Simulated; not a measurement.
CuO2: geometry relaxation (part 2 of 2)

The same run, continued: CuO2 (3 atoms in the cell); DFT PBEsol, scalar-relativistic, plane waves, PAW, spin-polarised; cutoff 420 eV, 16×16×16 k-mesh, Gaussian smearing of 0.1 eV, collinear spins. The structure was built on a prototype by a generator; it need not be a known phase.

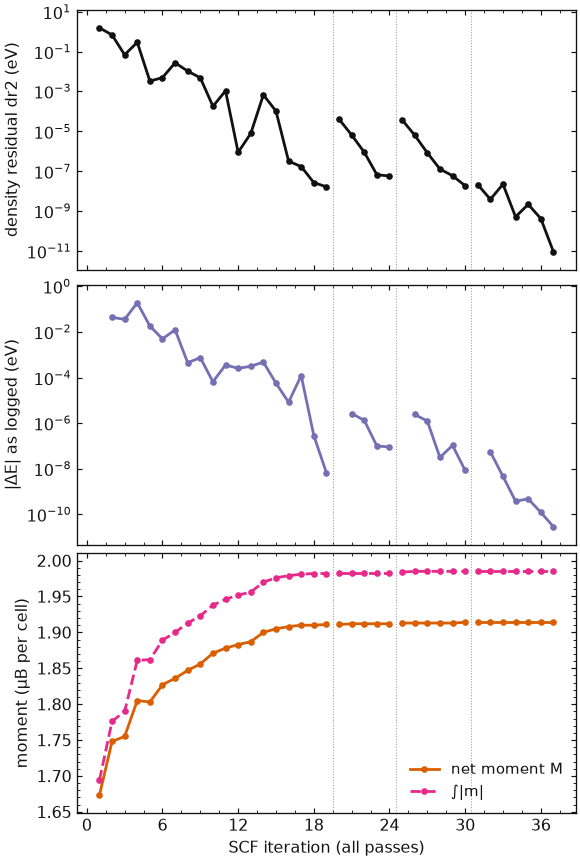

**Figure 1.** Convergence of the self-consistent field: density residual dr2, size of the energy change and magnetic moment against the SCF iteration. The dotted lines part the SCF passes of the relaxation: geometry steps, rejected trials and re-solves on a re-selected basis. The passes take 19, 5, 6 and 7 iterations. The net moment goes from 1.7 to 1.9 μB per cell.

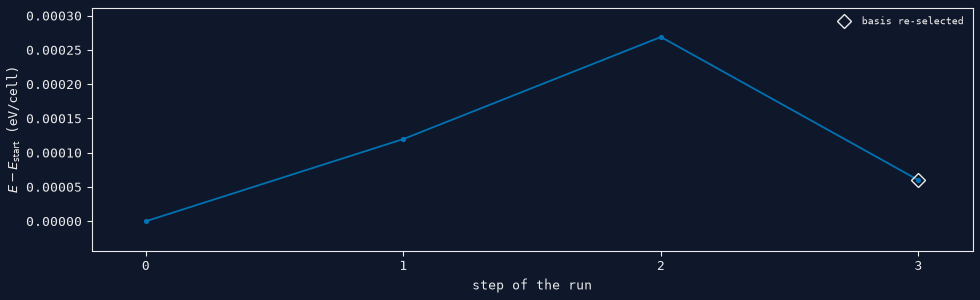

**Figure 2.** Progress of the relaxation, step by step (the first geometry is step 0 here and step 1 in the log). After 2 geometry steps the energy has risen by 0.3 meV per cell of the calculation. All forces vanish by symmetry, so only the cell relaxes. Pressure: 0.39 GPa at the start and 0.03 GPa at the end. No atom moves by more than 0.005 Å relative to the cell. A last SCF at the same geometry on a re-selected plane-wave basis shifts the energy by −0.2 meV per cell of the calculation.

```
basis re-selected at this cell: Δ(F+E_penalty+E_count) = -2.096e-4 eV, ΔP = +0.021 GPa vs the last step (what re-selecting the basis moved, of the pressure what is left beyond the Pulay correction that the steps carried, after the strain that the cell walked since its last selection, with what the two solves' SCF thresholds leave and, on support functions, any second-order correction that the steps lacked; it is no measure of the basis error at this ecutwfc). This SCF's stress stands 2.59e-2 GPa from its target on what of the cell is left free (relax.cell.stress_tol is 5.00e-2 GPa) and its largest allowed force component is 6.01e-17 eV/Å (relax.f_tol is 1.00e-2 eV/Å): within both
SCF converged after 7 iterations
Magnetization: 1.9136 μB (16.4568 up, 14.5432 down)
Absolute magnetization: 1.9846 μB (∫|ρ↑−ρ↓|, with the PAW one-centre terms)
Spin contamination: 0.0053 ħ² per cell (⟨S²⟩ above its minimum at these occupations)
Per-site moments (μB) at R_I (Å): [(0.6265406718603563, 0.85182080964264), (0.6294990453763689, 0.85182080964264), (0.6294990453763691, 0.85182080964264)]
Free energy (F): -7705.054714 eV
Harris-Foulkes:  -7705.054714 eV  (|F-HF|=1.82e-12)
Internal energy: -7705.043026 eV  (E = F + TS)
E sigma→0 (E₀):  -7705.048870 eV
Entropy (-TS):   -0.011688 eV (-3.896 meV/atom)
Fermi energy:    10.161064 eV
--- Per-component energies (eV) ---
  E_band       = -462.506887
  E_kinetic    = 638.341434
  E_local      = -5227.968030  (includes V_loc(G=0)·N_el)
  E_nonlocal   = 481.089734
  E_hartree    = 2222.796582
  E_xc         = -232.221514
  E_vxc        = -299.088358  (∫ρ·V_xc dr)
  E_paw        = -1919.651278  (= ΣΔE_a)
  E_vpaw       = -500.479551  (= ΣTr[D̂ρ^β])
  E_aug_tail   = 0.004888  (compensation charges beyond the density's cutoff)
  E_ewald      = -3667.711619
  E_core_change = 0.276778  (= ΣΔE_core)
  E_smearing   = -0.011688  (= −TS)
  E_closure    = 0.000000  (closes the sum)
  Σ components = -7705.054714   (vs F -7705.054714, Δ=0.00e0)
--- Forces (eV/Å), atoms counted from 1 ---
  atom   1  Cu    -0.00000000     0.00000000     0.00000000
  atom   2  O      0.00000000     0.00000000    -0.00000000
  atom   3  O     -0.00000000    -0.00000000     0.00000000
  max |Σ_I F_I| component: 2.78e-17 eV/Å
--- Stress (GPa, compression-positive) ---
        0.025914       0.000000       0.000000
        0.000000       0.025914       0.000000
        0.000000       0.000000       0.025914
  P = ⅓ Tr σ = 0.0259 GPa (0.259 kbar)
--- Band table (eV; the first three rows and the last of 290) ---
  k-point 0 ↑: bands = ["-102.9251", "-60.4050", "-60.4050", "-60.4050", "-10.1443", "-5.9313", "3.8785", "3.8785", "3.8785", "7.2001", "7.2001", "8.7279", "8.7279", "8.7279", "9.8371", "9.8371", "9.8371", "16.0942", "22.0873", "22.0873", "22.0873"]
  k-point 1 ↑: bands = ["-102.9251", "-60.4052", "-60.4050", "-60.4050", "-10.1044", "-5.9805", "3.9040", "3.9040", "3.9531", "7.1671", "7.1671", "8.5422", "8.7017", "8.7017", "9.8147", "9.8346", "9.8346", "16.2579", "21.9708", "22.1939", "22.1939"]
  k-point 2 ↑: bands = ["-102.9251", "-60.4055", "-60.4051", "-60.4051", "-9.9863", "-6.1226", "3.9787", "3.9787", "4.1679", "7.0790", "7.0790", "8.0874", "8.6144", "8.6144", "9.6937", "9.8343", "9.8343", "16.7117", "21.7040", "22.5059", "22.5059"]
  k-point 144 ↓: bands = ["-102.0876", "-59.5959", "-59.5959", "-59.5949", "-6.8299", "-6.8299", "3.9169", "4.0950", "6.6323", "6.6323", "7.1145", "7.9154", "8.3815", "9.5522", "9.5522", "10.8476", "11.9231", "20.6386", "22.2042", "25.1257", "25.1257"]
--- Relaxed structure (3 steps of the walk, 3 accepted, 1 SCFs on fresh bases) ---
  F+E_penalty+E_count = -7705.05471417 eV   max|allowed force component| = 6.014e-17 eV/Å   (the final SCF, on the basis selected at the relaxed cell)
  cell:  # Å, volume = 27.1151 Å³
    - [-3.248299670970939e-34, 2.384479872720015, 2.384479872720015]
    - [2.384479872720015, -5.7482165746103375e-34, 2.384479872720015]
    - [2.384479872720015, 2.384479872720015, -5.5412170857739545e-34]
  atoms:
    - { symbol: Cu, position: [7.331449655830334e-36, -1.5785417919251895e-36, -4.0340512460310425e-36] }
    - { symbol: O, position: [0.25, 0.25, 0.25] }
    - { symbol: O, position: [0.75, 0.75, 0.75] }
--- Löwdin populations: 3 sites ---
  site symbol       q [e]    m [muB]
     0     Cu     17.6651     0.5060
     1      O      6.5938     0.7073
     2      O      6.5938     0.7073
  spilling = 0.004754 (of n_electrons = 31.000000)
```

File populations.tsv:
```
# site	symbol	l	j	q_up	q_dn
# orbitals = lowdin
# n_electrons = 31.000000
# spilling = 0.004754
0	Cu	0_3S	-	0.998868	0.998861
0	Cu	0_4S	-	0.238862	0.266178
0	Cu	1_3P	-	2.999470	2.999405
0	Cu	2_3D	-	4.848329	4.315110
1	O	0_2S	-	0.957570	0.950018
1	O	1_2P	-	2.692941	1.993243
2	O	0_2S	-	0.957570	0.950018
2	O	1_2P	-	2.692941	1.993243
```

Trajectory as extended XYZ (Å, eV, eV/Å), 4 frames, from step=1 to step=4:
```
3
Lattice="0.0000 2.3829 2.3829 2.3829 0.0000 2.3829 2.3829 2.3829 0.0000" Properties=species:S:1:pos:R:3:forces:R:3 step=1 energy=-7705.05477 pressure_GPa=0.39
Cu    0.0000    0.0000    0.0000    0.0000   0.0000   0.0000
O     1.1915    1.1915    1.1915    0.0000   0.0000   0.0000
O     3.5744    3.5744    3.5744    0.0000   0.0000   0.0000
3
Lattice="0.0000 2.3837 2.3837 2.3837 0.0000 2.3837 2.3837 2.3837 0.0000" Properties=species:S:1:pos:R:3:forces:R:3 step=2 energy=-7705.05465 pressure_GPa=0.19
Cu    0.0000    0.0000    0.0000    0.0000   0.0000   0.0000
O     1.1919    1.1919    1.1919    0.0000   0.0000   0.0000
O     3.5756    3.5756    3.5756    0.0000   0.0000   0.0000
3
Lattice="0.0000 2.3845 2.3845 2.3845 0.0000 2.3845 2.3845 2.3845 0.0000" Properties=species:S:1:pos:R:3:forces:R:3 step=3 energy=-7705.05451 pressure_GPa=0.01
Cu    0.0000    0.0000    0.0000    0.0000   0.0000   0.0000
O     1.1922    1.1922    1.1922    0.0000   0.0000   0.0000
O     3.5767    3.5767    3.5767    0.0000   0.0000   0.0000
3
Lattice="0.0000 2.3845 2.3845 2.3845 0.0000 2.3845 2.3845 2.3845 0.0000" Properties=species:S:1:pos:R:3:forces:R:3 step=4 energy=-7705.05471 pressure_GPa=0.03
Cu    0.0000    0.0000    0.0000    0.0000   0.0000   0.0000
O     1.1922    1.1922    1.1922    0.0000   0.0000   0.0000
O     3.5767    3.5767    3.5767    0.0000   0.0000   0.0000
```

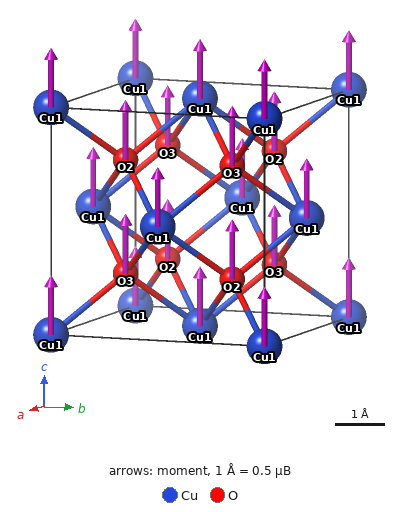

**Figure 3.** Magnetic moments of the sites as pink arrows (ball-and-stick view of the cell 4 times as large as that of the calculation, set on its symmetry axes, seen slightly off an axis; atoms are numbered from 1 in the order of the input); small moments hardly show. The run is collinear, so the axis drawn is arbitrary. Site moments: O2, O3 (0.63 μB); Cu1 (0.63 μB). They are counted near the atoms and needn't add up to the moment of the cell.

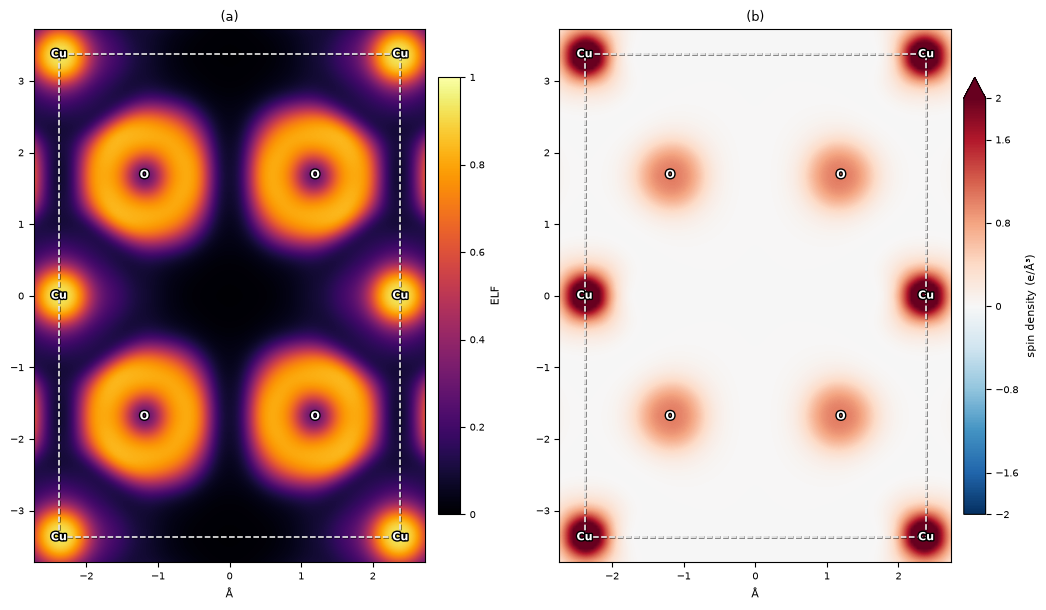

**Figure 4.** (a) electron localisation function; (b) spin density (up minus down) on the (101) plane of the conventional cell. Atoms in the plane: Cu and O. Cu–O (2.07 Å): the ELF is about 0.20 at the midpoint (no shared pair; the contact is polar). The strong features right at Cu lie inside the PAW spheres (semicore, d or f shells) and say nothing about bonding. The cell of the calculation (3 atoms) carries 1.9 μB net. The plotted fields are those of the smooth pseudo-waves, so they aren't physical inside the PAW spheres.

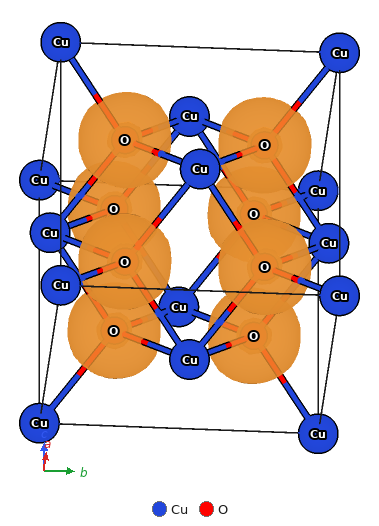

**Figure 5.** Isosurface of the electron localisation function at 0.65 (orange), seen at an oblique angle. Only the valence region is drawn (cores and ρ < 0.01 e/Å³ removed). Sticks mark near contacts. The outline is the cell set on symmetry axes. Profiles from the grid: Cu–O (2.07 Å): the ELF is about 0.20 at the midpoint (a polar contact without a shared pair, in a metal).

This output came from the following input.

Input file:
```yaml
crystal:
  lattice:
    - [0.0, 2.3829473137, 2.3829473137]
    - [2.3829473137, 0.0, 2.3829473137]
    - [2.3829473137, 2.3829473137, 0.0]
  atoms:
    - { symbol: Cu, position: [0.0, 0.0, 0.0], spin: 0.63 }
    - { symbol: O, position: [0.25, 0.25, 0.25], spin: 0.63 }
    - { symbol: O, position: [0.75, 0.75, 0.75], spin: 0.63 }
basis:
  ecutwfc: 420
kpoints:
  mp_grid: { grid: [16, 16, 16] }
hamiltonian:
  xc: pbesol
scf:
  occupations: { method: gaussian, width: 0.1 }
output:
  forces: true
  stress: true
  eigenvalues: true
  populations: true
  write_density: true
  write_potential: true
  elf: true
  volumetric_format: npy
magnetization:
  spin_polarized: true
relax:
  adjacent_minimum: "off"
  f_tol: 0.01
  max_steps: 80
  cell: { stress_tol: 0.05 }
```

Command:
```bash
dft run input.yaml --threads 1 --pin off --max-ram 2560MiB --backend cpu --events-out ev --progress --plain --runs-dir out
```

Results in brief:

```tsv
quantity	value
outcome	converged
space group (tolerance 0.01 Å)	Fm-3m (225)
electrons treated	31
free energy	−7705.0547 eV
Fermi energy	10.161 eV
gap on the k-point mesh	none (metallic)
net moment of the cell	1.91 μB
integrated absolute moment	1.98 μB
pressure	0.03 GPa
final volume	27.12 Å³
largest force (length of the vector) at the end	under 0.001 eV/Å
final cell	a = 3.372 Å, b = 3.372 Å, c = 3.372 Å, α = 60.00°, β = 60.00°, γ = 60.00°
hardware	1 thread of Intel Xeon (Sapphire Rapids), 32 GiB of memory available, shared host
wall time	31 s
peak memory	0.49 GiB
```
